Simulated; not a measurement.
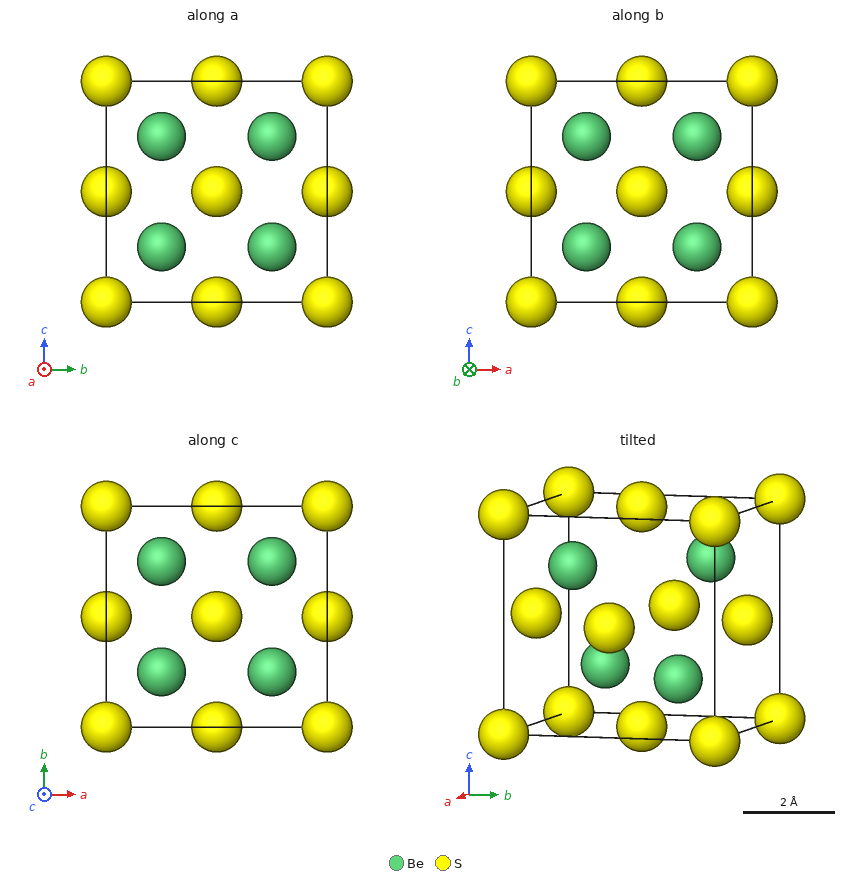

The image is a spheres-only drawing of a crystal, viewed along the a axis, along the b axis, along the c axis and slightly off an axis. The lines enclose the conventional unit cell; boundary atoms appear with their images.

Lattice parameters: a = 4.876 Å, b = 4.876 Å, c = 4.876 Å, α = 90.00°, β = 90.00°, γ = 90.00°. Put a along x and b in the xy plane.

Q: Write down what is shown as a POSCAR file.

A:
```
Be S
1.0
     4.876    0.000    0.000
     0.000    4.876    0.000
     0.000    0.000    4.876
Be S
4 4
Direct
  0.2500 0.2500 0.2500
  0.2500 0.7500 0.7500
  0.7500 0.2500 0.7500
  0.7500 0.7500 0.2500
  0.0000 0.0000 0.0000
  0.0000 0.5000 0.5000
  0.5000 0.0000 0.5000
  0.5000 0.5000 0.0000
```

Origin of the cell: a structure based on an entry of the Crystallography Open Database. The picture shows the end point of a geometry optimisation with DFT PBE, scalar-relativistic, plane waves, PAW.

Run time: the PBE cell relaxation behind this (2 atoms in its input) took 3.6 s of wall time on one thread of Arm Neoverse V2, with a peak memory of 0.27 GiB. The host was shared, and the program was a development build.
